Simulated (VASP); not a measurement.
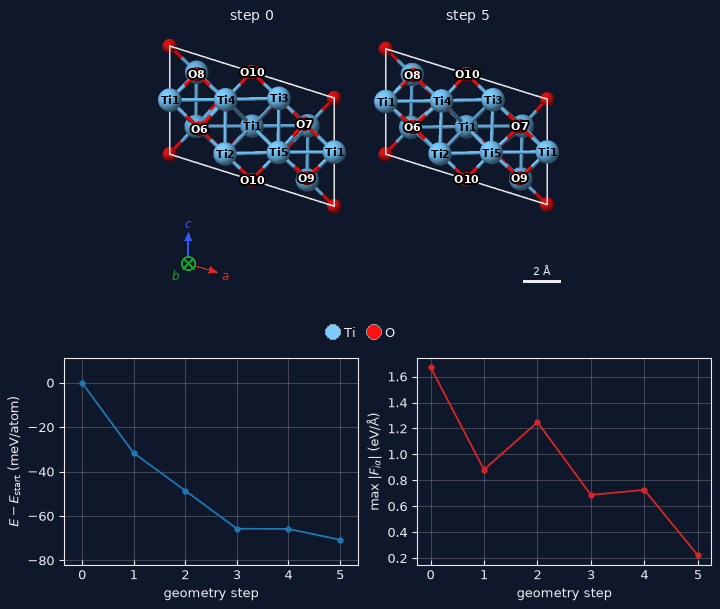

First and last geometry of a relaxation of solid TiO (a generated structure, set up in C2/m), with the history of the run. Style: ball-and-stick. Shown: the conventional cell (2 times the calculation's cell), along the b axis. Lengths and directions refer to the drawn axes.

The run lets cell and atoms move.

Theory: VASP 6.6.1, Kohn-Sham DFT of a periodic cell, LDA, VASP PAW LDA potentials, recommended.

The input:
```
SYSTEM = TiO
  PREC = Accurate
  ENCUT = 600
  EDIFF = 1E-7
  ISMEAR = 1
  SIGMA = 0.2
  LREAL = .False.
  LASPH = .True.
  NELM = 80
  ALGO = Fast
  ISIF = 3
  LWAVE = .False.
  LCHARG = .False.
  IBRION = 2
  NSW = 60
  EDIFFG = -0.01
  KPAR = 8
```

Run as
```bash
cat potpaw_LDA.64/Ti_sv/POTCAR potpaw_LDA.64/O/POTCAR > POTCAR
mpirun -np 8 vasp_std > vasp.out
```

### Did the run converge, and what did it change?

The run was cut off at its time limit before it had confirmed the relaxation, so the last structure need not be the relaxed one. After 5 geometry steps the energy has fallen by 70.7 meV per atom. Largest force component: 1.7 eV/Å at the start, 0.22 eV/Å at the end. The pressure goes from −11.10 to −0.56 GPa. The largest moves relative to the cell, 0.17 Å, are those of O6 and O7. O6 goes along [−1 0 1]. Largest moves by element: O 0.17 Å, Ti 0.05 Å. Cell: a 9.340 → 9.155 Å (−2.0 %), b 4.142 → 4.087 Å (−1.3 %), c 5.855 → 5.700 Å (−2.6 %), β 107.5° → 107.2°. Volume −5.7 %. Near-neighbour distances that change, for instance: Ti1–O6 2.229 → 2.012 Å, Ti2–O6 1.947 → 2.062 Å, Ti2–O8 2.165 → 2.059 Å, Ti2–Ti5 2.887 → 2.782 Å. Among the angles between lasting bonds that change: Ti1–O7–Ti5 88.6° → 94.6°, Ti3–O7–Ti5 92.6° → 86.8°, Ti4–O7–Ti4 167.9° → 173.1°. The space group stays C2/m (No. 12). It ran on 8 threads of Intel(R) Xeon(R) Platinum 8259CL CPU @ 2.50GHz (Skylake/Cascade Lake), on a shared host.

Cost: the LDA cell relaxation behind this (10 atoms in its input) was stopped at its time limit after 1.8 h of wall time on 8 MPI ranks of Intel Xeon Platinum 8259CL (Skylake/Cascade Lake). The machine was shared, so the time is rough.
